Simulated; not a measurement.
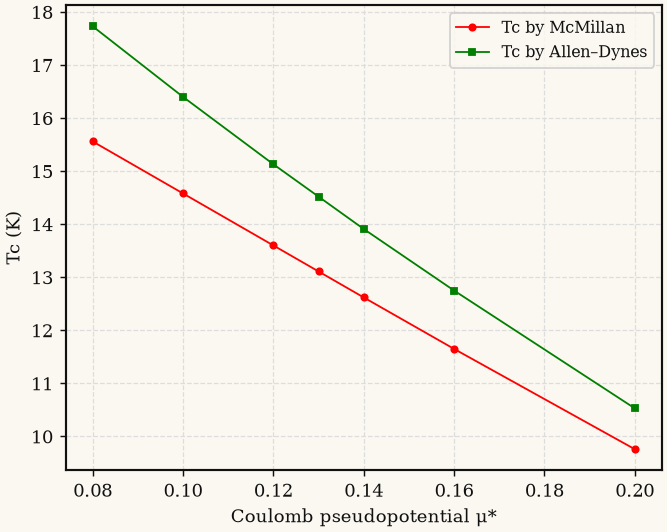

Caption: Tc by McMillan and Tc by Allen–Dynes against Coulomb pseudopotential μ* for YSi₂, space group P6/mmm (No. 191) (cell built by us, not taken from a database).

The Tc by McMillan falls from 15.56 K at Coulomb pseudopotential μ* 0.08 to 9.76 K at 0.20. The Tc by Allen–Dynes falls from 17.73 K at Coulomb pseudopotential μ* 0.08 to 10.53 K at 0.20. The electron-phonon coupling λ is 1.32. The logarithmic mean phonon energy is 12.5 meV. The density of states at the Fermi level, per spin, is 1.1 1/eV/cell.

Method: plane-wave density functional theory, PAW datasets, Methfessel-Paxton smearing 0.2 eV: electron-phonon coupling from a displaced supercell and closed forms of the transition temperature against the Coulomb pseudopotential; spin fluctuations left out. Level: PBEsol, no spin polarisation.

- PAW set: soft_2
- wave cutoff: 420 eV
- k mesh: 10×10×10
- supercell: (2, 2, 2)
- fine mesh: 20×20×20

Cell as given: a = 4.075 Å, b = 4.075 Å, c = 3.883 Å, α = 90.00°, β = 90.00°, γ = 120.00°; 3 atoms.

Keep in mind: not converged in the fine mesh; small supercell, couplings not converged in it.

The PBEsol phonon run behind this took 58 s of wall time on 8 threads of AMD EPYC 9R45 (Zen 5), with a peak memory of 3.2 GiB. Launch command: `dft run input.yaml --threads 8 --pin off --max-ram 15360MiB --backend cpu --events-out ev --progress --plain --runs-dir out`. The host was shared with other jobs. The program was a development build.
